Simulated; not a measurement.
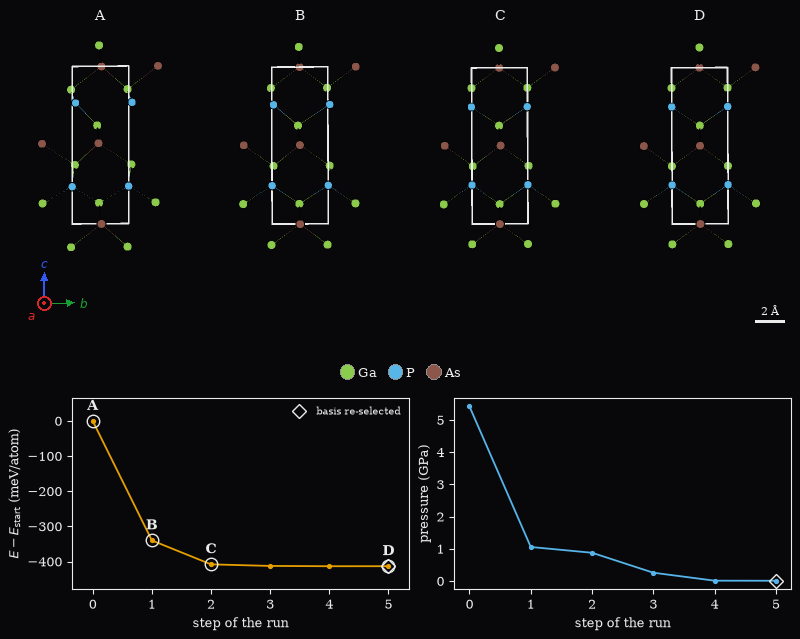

Frames of a relaxation of solid Ga₂AsP (a generated structure, set up in P1) (coarse preliminary run), marked on the history of the run. Style: ball-and-stick. Shown: the cell of the calculation, along the a axis.

Theory: DFT PBE, scalar-relativistic, plane waves, PAW. Settings: plane-wave cutoff 420 eV; k-point mesh 4 × 4 × 2; occupations gaussian; smearing width 0.1 eV; no spin polarisation; cell and atoms relaxed; force threshold 0.025 eV/Å; at most 60 steps.

Describe the path.

The largest move relative to the cell is that of a P atom, 0.34 Å roughly along [−1 −3 −1]. Largest moves by element: P 0.34 Å, Ga 0.30 Å, As 0.25 Å. The volume changes by −0.9 %, with a 3.967 → 4.000 Å (+0.8 %), b 4.028 → 3.993 Å (−0.9 %), c 11.233 → 11.143 Å (−0.8 %), α 89.4° → 90.0°, β 89.9° → 90.0°, γ 90.4° → 90.0°. Near-neighbour distances that change, for instance: Ga–P 2.997 → 2.407 Å, As–Ga 2.073 → 2.465 Å, Ga–P 2.061 → 2.408 Å, As–Ga 2.796 → 2.464 Å. New near contacts form: Ga–P (3.00 → 2.41 Å). Bond angles that change, for instance: P–Ga–As 124.9° → 109.1°, Ga–P–Ga 123.7° → 108.1°, P–Ga–P 126.5° → 112.3°. The space group (tolerance 0.01 Å) goes from P1 (No. 1) to P-4m2 (No. 115). Over 4 accepted moves (5 points after the start) the energy falls by 413 meV per atom. Largest force component: 5 eV/Å at the start, 0.0066 eV/Å at the end. The pressure goes from 5.42 to 0.01 GPa. At 1 point the geometry stayed and the basis and grid were re-selected for the new cell (energy shift of less than 0.05 meV per atom at most each time). Energy changes below include the shifts from bases selected anew. From step 0 to 1: an As atom moves most (0.19 Å), volume −0.8 %, energy −340 meV per atom. From step 1 to 2: a P atom moves most (0.19 Å), volume −1.2 %, energy −68.0 meV per atom. From step 2 to 5: a Ga atom moves most (0.08 Å), volume +1.2 %, energy −5.3 meV per atom.

| step | E − E(0), meV/atom | largest force component, eV/Å | pressure, GPa | volume, Å³/atom | note |
| --- | --- | --- | --- | --- | --- |
| 0 | 0.00 | 5.0196 | 5.42 | 22.438 |  |
| 1 | -339.77 | 1.4612 | 1.06 | 22.262 |  |
| 2 | -407.79 | 0.3515 | 0.88 | 21.991 |  |
| 3 | -412.28 | 0.1496 | 0.26 | 22.166 |  |
| 4 | -413.13 | 0.0067 | 0.01 | 22.247 |  |
| 5 | -413.09 | 0.0066 | 0.01 | 22.247 | same geometry, new basis |

Time and hardware: the PBE cell relaxation behind this (8 atoms in its input) took 2.4 min (wall time) on one thread of AMD EPYC 7R43 (Zen 3), with a peak memory of 0.53 GiB. Launch command: `dft run input.yaml --threads 1 --pin off --max-ram 2560MiB --backend cpu --events-out ev --progress --plain --runs-dir out`. The host was shared with other jobs. The program was a development build.
